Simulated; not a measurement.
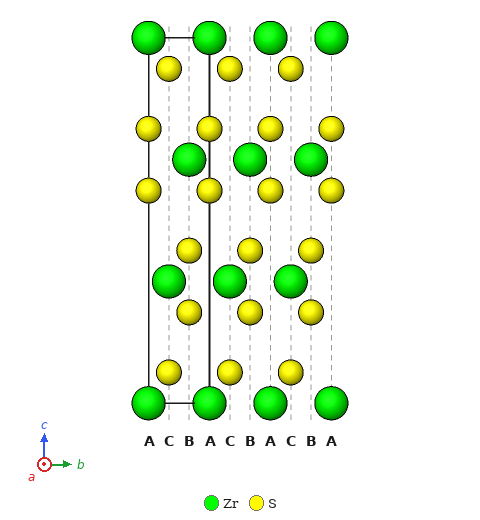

Projection along an edge of the hexagonal mesh, stacking direction c upwards. The dashed lines mark the three columns A (0, 0), B (1/3, 2/3) and C (2/3, 1/3). The sequence starts with the first layer at or above the cell's origin.

The compound is ZrS2, taken as the end point of a relaxation with the program, DFT, r2SCAN+rVV10, plane waves, PAW; the starting structure was generated, so it need not be a known form of this composition.

List the layers of one repeat.

Answer. Zr(A) – S(C) – S(B) – Zr(C) – S(B) – S(A) – Zr(B) – S(A) – S(C) (nine layers in 18.52 Å).

How are the S layers alone stacked?

Answer. S layers alone: CBBAAC, a sequence in which some neighbouring layers lie directly above each other.

Which positions between or in the S layers do the other atoms fill?

Answer. Zr: three trigonal-prismatic sites, counted in one hexagonal cell. Three of the six gaps between S layers are empty, 3.04 Å wide.

What short polytype symbol fits?

Answer. Polytype symbol 3R, the symbol of a layered MX2 polytype (number of slabs in the repeat and lattice).

Heights of the layers:

```csv
layer,atoms (column),height (Å),to next (Å)
1,Zr(A),0.00,1.56
2,S(C),1.56,3.04
3,S(B),4.61,1.57
4,Zr(C),6.17,1.56
5,S(B),7.74,3.04
6,S(A),10.78,1.57
7,Zr(B),12.35,1.56
8,S(A),13.91,3.04
9,S(C),16.95,1.57
```

The r2SCAN+rVV10 relaxation behind this (3 atoms in its input) took 2.6 min of wall time on 2 threads (processor not recorded). The program was a development build.
